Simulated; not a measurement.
# Co$_{2}$Si: what the fields show

Input file:

```
crystal:
  lattice:
    - [4.8809145762, 0.0, 0.0]
    - [0.0, 3.7131275833, 0.0]
    - [0.0, 0.0, 7.0386361024]
  atoms:
    - { symbol: Co, position: [0.826800273, 0.75, 0.4352337952], spin: 0.26 }
    - { symbol: Co, position: [0.673199727, 0.25, 0.9352337952], spin: 0.26 }
    - { symbol: Co, position: [0.4638072967, 0.75, 0.7174559757], spin: 0.46 }
    - { symbol: Co, position: [0.0361927033, 0.25, 0.2174559757], spin: 0.46 }
    - { symbol: Co, position: [0.326800273, 0.75, 0.0647662048], spin: 0.26 }
    - { symbol: Co, position: [0.173199727, 0.25, 0.5647662048], spin: 0.26 }
    - { symbol: Co, position: [0.9638072967, 0.75, 0.7825440243], spin: 0.46 }
    - { symbol: Co, position: [0.5361927033, 0.25, 0.2825440243], spin: 0.46 }
    - { symbol: Si, position: [0.7022294063, 0.25, 0.6053462395] }
    - { symbol: Si, position: [0.7977705937, 0.75, 0.1053462395] }
    - { symbol: Si, position: [0.2022294063, 0.25, 0.8946537605] }
    - { symbol: Si, position: [0.2977705937, 0.75, 0.3946537605] }
basis:
  ecutwfc: 420
kpoints:
  mp_grid: { grid: [6, 8, 6] }
  band_path:
    path:
      - [[0.0, 0.0, 0.0], [0.5, 0.0, 0.0], [0.5, 0.5, 0.0], [0.0, 0.5, 0.0], [0.0, 0.0, 0.0], [0.0, 0.0, 0.5], [0.5, 0.0, 0.5], [0.5, 0.5, 0.5], [0.0, 0.5, 0.5], [0.0, 0.0, 0.5]]
      - [[0.5, 0.0, 0.0], [0.5, 0.0, 0.5]]
      - [[0.0, 0.5, 0.0], [0.0, 0.5, 0.5]]
      - [[0.5, 0.5, 0.0], [0.5, 0.5, 0.5]]
    npoints: 10
hamiltonian:
  xc: pbe
scf:
  occupations: { method: gaussian, width: 0.1 }
  n_extra_bands: 30
output:
  forces: true
  stress: true
  eigenvalues: true
  populations: true
  dos: { projected: true, de: 0.02, nscf_kmesh: { grid: [8, 10, 8] } }
  bader: false
  write_density: true
  write_potential: true
  elf: true
  volumetric_format: npy
magnetization:
  spin_polarized: true
checkpoint:
  read: start.run
  write: ck
  compress: false
  write_wavefunctions: false
  write_every: 100000
```

Launched as:

```sh
dft run input.yaml --threads 1 --pin off --max-ram 2560MiB --backend cpu --events-out ev --progress --plain --runs-dir out
```

Below, planes, directions and counts refer to the conventional cell (a = 4.88 Å, b = 3.71 Å, c = 7.04 Å, α = 90.00°, β = 90.00°, γ = 90.00°).

Space group Pnma; a generated structure, not necessarily the stable one; spin-polarised.

Computed with DFT PBE, scalar-relativistic, plane waves, PAW.

The density is the valence pseudo-density of a PAW calculation; it isn't the true density close to the nuclei.

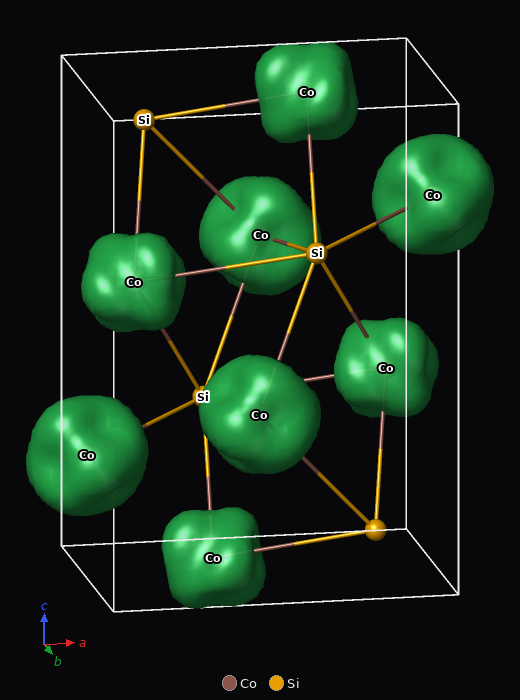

Figure 1. Isosurfaces of the spin density at +0.03 (green) and −0.03 e/Å³ (red), seen at an oblique angle. Sticks mark near contacts.

Which atoms carry the moments, and with what signs?

The largest spin moments sit on Co: +0.4 μB (×4) in one cell of 12 atoms: parallel moments (a ferromagnetic arrangement) in this solution. The cell of the calculation (12 atoms) carries 2.4 μB of net spin moment. Only one sign reaches the isovalue.

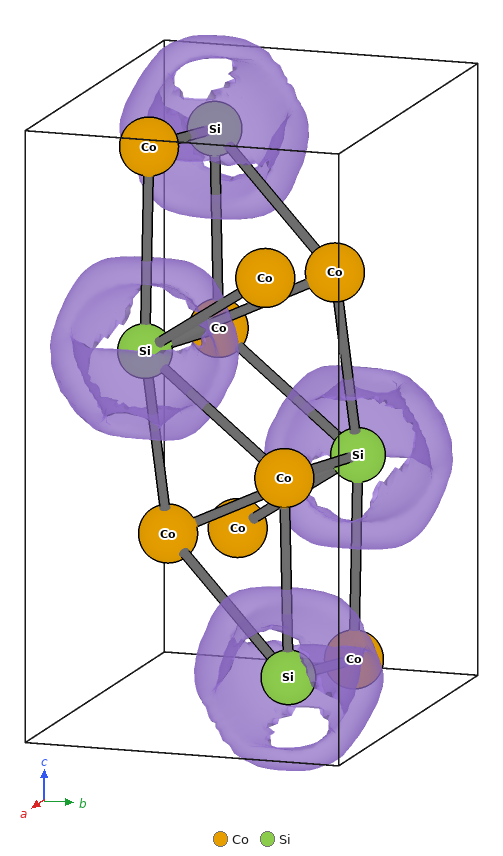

Figure 2. Isosurface of the ELF at 0.6 (purple), seen slightly off an axis. Only the valence region is drawn (cores and ρ < 0.01 e/Å³ removed). Sticks mark near contacts.

What do the ELF domains correspond to?

The surface consists of four regions wrapped around Si (the valence shell of each), counted in one cell of 12 atoms. Regions shared between cells count once. Profiles from the grid: Co–Si (2.29 Å): the ELF peaks at about 0.65 in the valence shell of Si, 0.9 Å from its nucleus, and is about 0.45 at the midpoint. Co–Si (2.41 Å): the ELF peaks at about 0.65 in the valence shell of Si, 0.9 Å from its nucleus, and is about 0.45 at the midpoint.

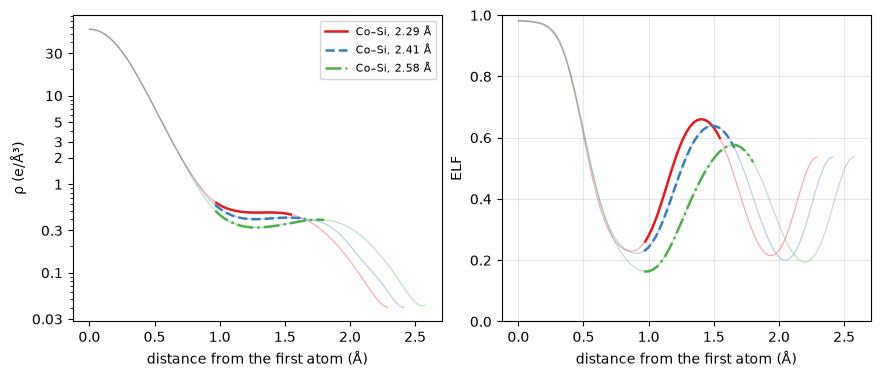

Figure 3. Valence electron density and ELF along straight lines between neighbouring atoms. Thin, pale parts lie inside the atomic spheres.

Compare the contacts.

Co–Si (2.29 Å): ρ at the midpoint is about 0.49 e/Å³; the ELF peaks at about 0.65 in the valence shell of Si, 0.9 Å from its nucleus, and is about 0.45 at the midpoint.
Co–Si (2.41 Å): ρ at the midpoint is about 0.41 e/Å³; the ELF peaks at about 0.65 in the valence shell of Si, 0.9 Å from its nucleus, and is about 0.45 at the midpoint.
Co–Si (2.58 Å): the density is about 0.32 e/Å³ at the midpoint; the ELF peaks at about 0.60 in the valence shell of Si, 0.9 Å from its nucleus, and is about 0.35 at the midpoint.

Metal or insulator at this level of theory?

It is gapless in this calculation (a metal or semimetal).

The run behind this (12 atoms in its input, 3 SCF iterations) took 10 min of wall time on one thread of Arm Neoverse V2, with a peak memory of 1.7 GiB. The host was shared, and the program was a development build.
